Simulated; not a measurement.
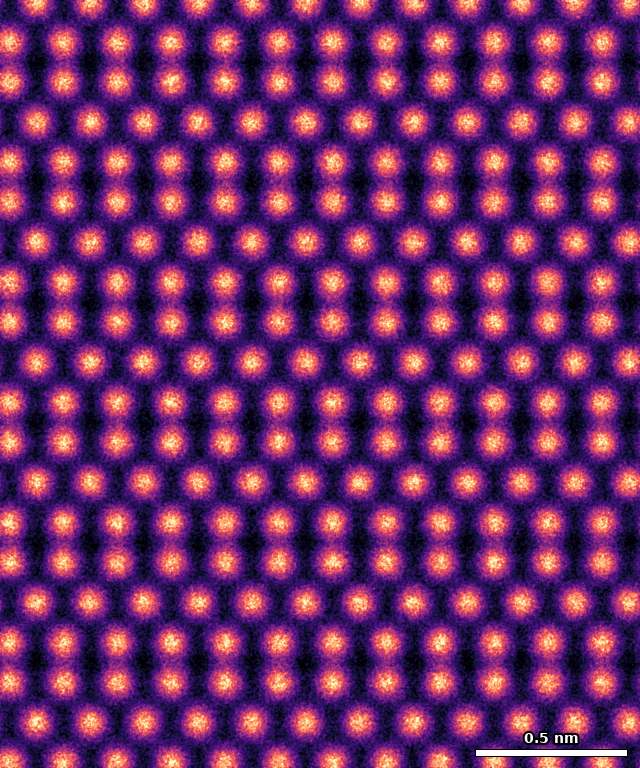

HAADF-like image of Ti (P6/mmm, No. 191) along [102]. Simulation: incoherent imaging, intensity Z^1.7 per atom, probe width 0.90 Å, thin sample. The probe carries 15 % of its weight in a tail 2.5 times as wide. Shot noise was added. Atomic positions: the end point of a relaxation with DFT, RPBE, plane waves (420 eV) with PAW, scalar-relativistic; the starting structure was generated, so it need not be a known form of this composition.

**Describe what the image shows.**

The columns repeat on a rectangular net of 1.80 × 4.01 Å (plane group p2mm). All columns are alike (Ti). The shortest distance between visible columns is 1.34 Å in projection. Along the beam the structure repeats every 7.35 Å (by the cell; the image doesn't show it).

Timing: the RPBE relaxation behind this (3 atoms in its input) took 6.9 s (wall time) on 2 threads of Arm Neoverse V2. The host was shared, and the program was a development build.
